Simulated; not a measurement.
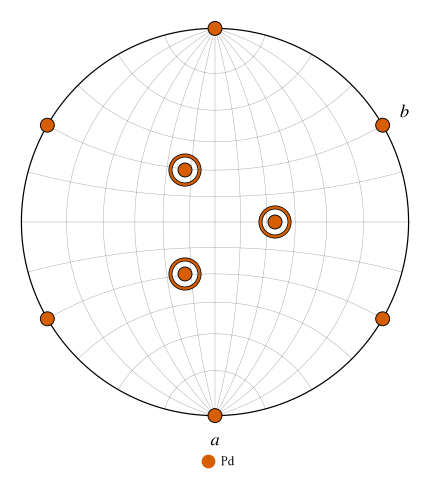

Crystal: Pd, the input geometry of an electronic-structure calculation (not necessarily at equilibrium); the starting structure was generated, so it need not be a known form of this composition. Directions from one palladium atom at (1/3, 2/3, 1/4) to its bonded neighbours, in stereographic projection down c (filled: above the plane of the page or in it, open: below). The drawing is computed from the coordinates (standard cell, symmetry found to 0.002 Å).

Neighbours are counted up to 3.04 Å for Pd.

```
Pd
1.0
     2.71703    0.00000    0.00000
    -1.35852    2.35302    0.00000
     0.00000    0.00000    4.57298
Pd
2
Cartesian
  0.0000 1.5687 1.1432
  1.3585 0.7843 3.4297
```

How many neighbours are there, and at what angles?

12: 6 Pd at 2.72 Å, 6 Pd at 2.77 Å. Angles between bonds: 59° (6×), 60° (6×), 61° (12×), 90° (12×), 111° (3×), 119° (12×), 120° (6×), 147° (6×), 180° (3×).

What is the site's symmetry in the crystal?

Point group -6m2 (D3h), order 12: one −6 axis, three twofold axes, four mirror planes. In P6_3/mmc (No. 194) this is Wyckoff position 2c.

The calculation behind this (2 atoms in its input) took 55 s on 2 threads of Intel Xeon Platinum 8559C (Emerald Rapids). The command was `dft run input.yaml --threads 2 --pin off --max-ram 5120MiB --backend cpu --events-out ev --progress --plain --runs-dir out`. The host was shared, and the program was a development build.
